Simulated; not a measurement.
System: BeTe, space group F-43m (No. 216) (cell built by us, not taken from a database).

Input file:
```
crystal:
  lattice:
    - [-2.0025495318, 2.0025495318, 2.8319542232]
    - [2.0025495318, -2.0025495318, 2.8319542232]
    - [2.0025495318, 2.0025495318, -2.8319542232]
  atoms:
    - { symbol: Be, position: [0.0, 0.0, 0.0] }
    - { symbol: Te, position: [0.25, 0.75, 0.5] }
basis:
  ecutwfc: 420
kpoints:
  mp_grid: { grid: [10, 10, 10] }
hamiltonian:
  xc: pbe
scf:
  occupations: { method: fixed }
output:
  eigenvalues: true
phonons:
  method: dfpt
  dielectric: true
  rigid_motions: translations
  eigenvectors: true
```

Run as:
```bash
dft run input.yaml --threads 1 --pin off --max-ram 2560MiB --backend cpu --events-out ev --progress --plain --runs-dir out
```

Computed with an electronic-structure code: optical phonons of an insulator on the approach to the zone centre along x, y and z with the field of polar modes, imaginary frequencies are negative; plane waves with PAW datasets. Level: PBE, no spin polarisation.

- wave cutoff: 420 eV
- k mesh: 10×10×10
- occupations: fixed
- pressure: 0 GPa

What does the calculation give for the polar optical modes, transverse and longitudinal, approaching the zone centre along x?

```tsv
at	frequency (cm⁻¹)	degeneracy	dipole strength ((D/Å)²/amu)
x	453.8	1	5.08
x	453.8	1	5.06
x	488.0	1	5.08
```

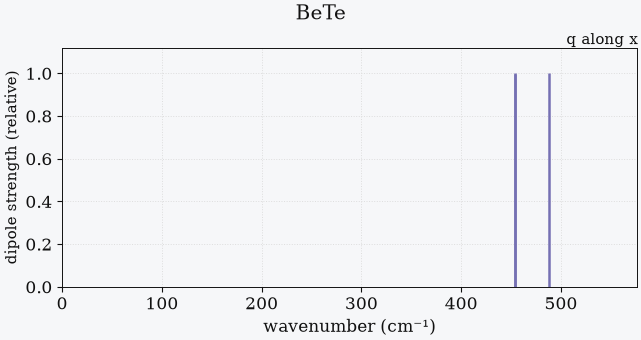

The spectrum is scaled to its strongest line.

The PBE phonon run behind this took 3.3 min of wall time on one thread of Arm Neoverse V1, with a peak memory of 0.87 GiB. The host was shared with other jobs. The program was a development build.
